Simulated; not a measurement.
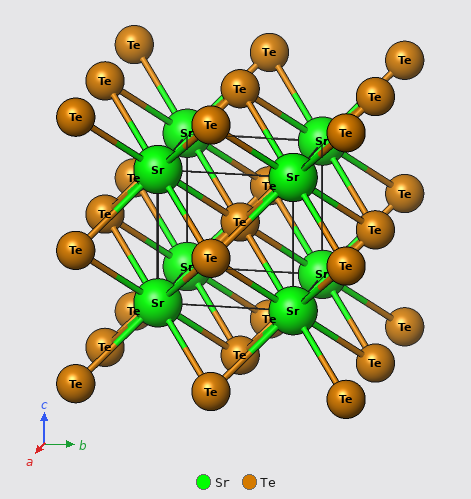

The image is a ball-and-stick drawing of a crystal, viewed slightly off an axis. Lines trace the edges of the conventional unit cell. Outside the box, the atoms bonded to those within are drawn.

SrTe, caesium chloride (CsCl, B2) type, space group Pm-3m (No. 221), a = 4.079 Å, b = 4.079 Å, c = 4.079 Å, α = 90.00°, β = 90.00°, γ = 90.00°. Starting structure: a structure type filled with these elements by a generator (whether the compound takes this form wasn't checked). Earlier steps of the study, as a rule a relaxation of our own, may have changed the cell and positions, so they can lie some per cent off the listed ones. A calculation with the program used it as input.

This one geometry was computed with an electronic-structure code (DFT, plane waves, PAW) at six levels of theory: PBE, HSE06, r2SCAN, Hartree-Fock, PBE with spin-orbit coupling and LDA. It was relaxed beforehand with r2SCAN.

Question: Which level gives the highest pressure at this volume, and what does that say about its equilibrium volume?

Answer: Highest: Hartree-Fock (4.6 GPa), which points to the largest equilibrium volume. Lowest, with the smallest volume: LDA (-3.0 GPa). Levels within 0.5 GPa of each other can't be told apart.

Question: How does the band gap change with the level of theory?

Answer: LDA: a gap of 0.34 eV, direct; PBE with spin-orbit coupling: a gap of 0.46 eV, direct; PBE: a gap of 0.47 eV, direct; r2SCAN: a gap of 0.91 eV, direct; HSE06: a gap of 1.08 eV, direct; Hartree-Fock: a gap of 6.23 eV, direct.

Question: Collect the results in a table.

Answer:
| level | cutoff (eV) | k-mesh of the run's cell | gap (eV) | pressure (GPa) |
| --- | --- | --- | --- | --- |
| PBE | 420 | 6×6×6 | 0.47 | 0.2 |
| HSE06 | 420 | 4×4×4 | 1.08 | -0.1 |
| r2SCAN | 500 | 6×6×6 | 0.91 | 0.0 |
| Hartree-Fock | 420 | 4×4×4 | 6.23 | 4.6 |
| PBE with spin-orbit coupling | 420 | 6×6×6 | 0.46 | 0.2 |
| LDA | 420 | 6×6×6 | 0.34 | -3.0 |

Gaps are taken on the k-mesh, the band path or extra points of each run.

Run times: 6 timed runs behind this (inputs of 2 atoms) took 1.1 to 31 s of wall time each (median 4.5 s), on 2 threads of Arm Neoverse V1. Of these: LDA single point, 1.1 s; PBE band structure, 1.9 s; r2SCAN single point, 2.5 s; HSE06 single point, 27 s. Launch command: `dft run input.yaml --threads 2 --pin off --max-ram 2211MiB --backend cpu --events-out ev --progress --plain --runs-dir out`. Each time covers all that its run computed. The hosts were shared with other jobs. The program was a development build.
